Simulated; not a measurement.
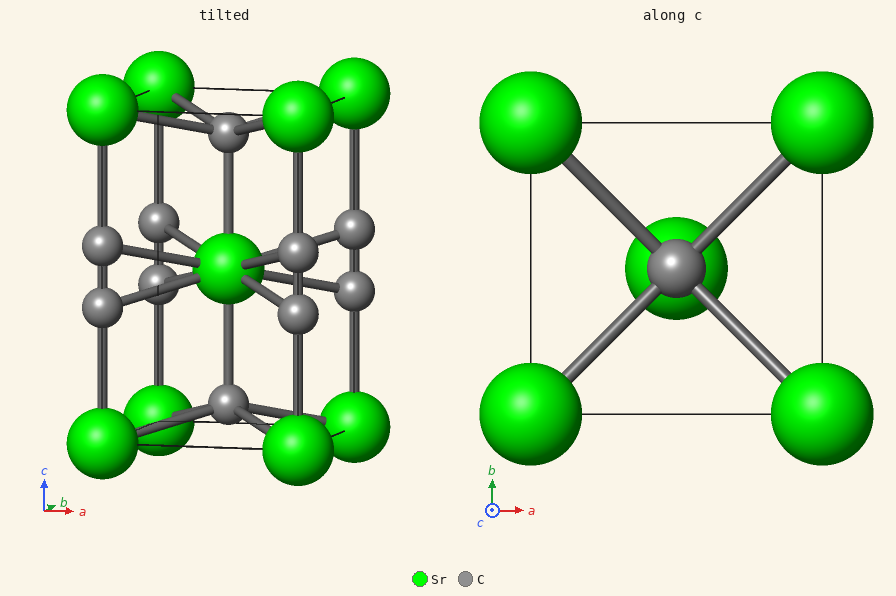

The crystal in a ball-and-stick representation, seen slightly off an axis and along the c axis. The edges of the conventional unit cell are marked.

SrC2, space group I4/mmm (No. 139), a = 4.123 Å, b = 4.123 Å, c = 6.805 Å, α = 90.00°, β = 90.00°, γ = 90.00°. Provenance: a structure type known for this compound. Earlier steps of the study, as a rule a relaxation of our own, may have changed the cell and positions, so they can lie some per cent off the listed ones. A calculation with the program used it as input.

This one geometry was computed with an electronic-structure code (DFT, plane waves, PAW) at five levels of theory: PBE with spin-orbit coupling, HSE06, LDA, PBEsol and r2SCAN.

Which level gives the highest pressure at this volume, and what does that say about its equilibrium volume?

Answer. Highest: PBE with spin-orbit coupling (0.0 GPa), which points to the largest equilibrium volume. Lowest, with the smallest volume: LDA (-4.5 GPa). Levels within 0.5 GPa of each other can't be told apart.

How does the band gap change with the level of theory?

Answer. LDA: a gap of 1.54 eV on the k-mesh; PBEsol: a gap of 1.58 eV on the k-mesh; PBE with spin-orbit coupling: a gap of 1.70 eV on the k-mesh; r2SCAN: a gap of 2.02 eV on the k-mesh; HSE06: a gap of 2.98 eV on the k-mesh.

Collect the results in a table.

Answer.
| level | cutoff (eV) | k-mesh of the run's cell | gap (eV) | pressure (GPa) |
| --- | --- | --- | --- | --- |
| PBE with spin-orbit coupling | 420 | 12×12×12 | 1.70 | 0.0 |
| HSE06 | 420 | 6×6×6 | 2.98 | -1.4 |
| LDA | 420 | 12×12×12 | 1.54 | -4.5 |
| PBEsol | 420 | 12×12×12 | 1.58 | -2.0 |
| r2SCAN | 500 | 12×12×12 | 2.02 | -1.1 |

Gaps are taken on the k-mesh, the band path or extra points of each run.

Wall times with 3 atoms in the input: PBEsol single point, 5.1 s; LDA single point, 5.4 s; r2SCAN single point, 13 s; PBE single point with spin-orbit coupling, 29 s; HSE06 single point, 39 s. They ran on 2 threads of AMD EPYC 7R43 (Zen 3). Launch command: `dft run input.yaml --threads 2 --pin off --max-ram 2662MiB --backend cpu --events-out ev --progress --plain --runs-dir out`. This isn't a like-for-like benchmark. The hosts were shared, and the program was a development build.
